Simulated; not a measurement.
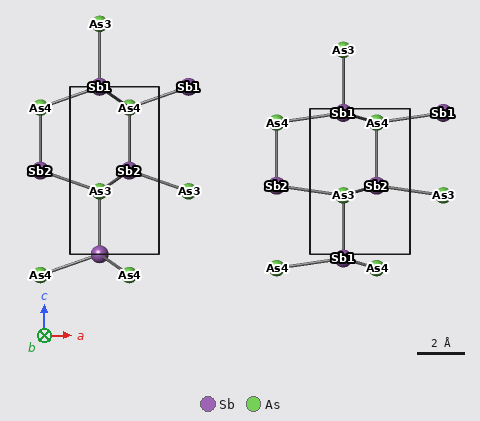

Two geometries of a crystal of SbAs (a generated structure, set up in P6_3mc), drawn at one scale. One is the start of a relaxation, the other its converged end. A ball-and-stick model of the cell of the calculation, seen along the b axis.

Method: DFT, PBE, PAW with the program's default frozen-core files, scalar-relativistic. (plane-wave cutoff 420 eV; k-point mesh 10 × 10 × 5; occupations fermi dirac; smearing width 0.05 eV; no spin polarisation; cell and atoms relaxed; force threshold 0.005 eV/Å; at most 80 steps)

**Which geometry has the lower energy?**

The right one is the relaxed one. Case: cell and atoms relaxed from a first guess. The largest moves relative to the cell, 0.18 Å, are those of Sb1, Sb2, As3 and As4. As3 goes along +c. By element the largest moves are As 0.18 Å, Sb 0.18 Å. Cell: a = b 4.390 → 4.934 Å (+12.4 %), c 7.156 → 6.219 Å (−13.1 %). Volume +9.7 %. Among the contacts that change: Sb1–As4 2.686 → 2.878 Å, Sb1–As3 2.691 → 2.697 Å. Among the angles between lasting bonds that change: Sb1–As3–Sb2 109.3° → 98.2°, As3–Sb1–As4 109.3° → 98.2°, As4–Sb1–As4 109.6° → 118.0°. The space group stays P6_3mc (No. 186). After 8 accepted moves (10 points after the start) the energy has fallen by 201 meV per atom. Largest force component: 0.19 eV/Å at the start, 0.002 eV/Å at the end. The pressure goes from 8.98 to 0.02 GPa. At 2 points the geometry stayed and the basis and grid were re-selected for the new cell (energy shift of 2.7 meV per atom at most each time).

Time and hardware: the run behind this (4 atoms in its input) took 3 min of wall time on one thread (processor not recorded). The program was a development build.
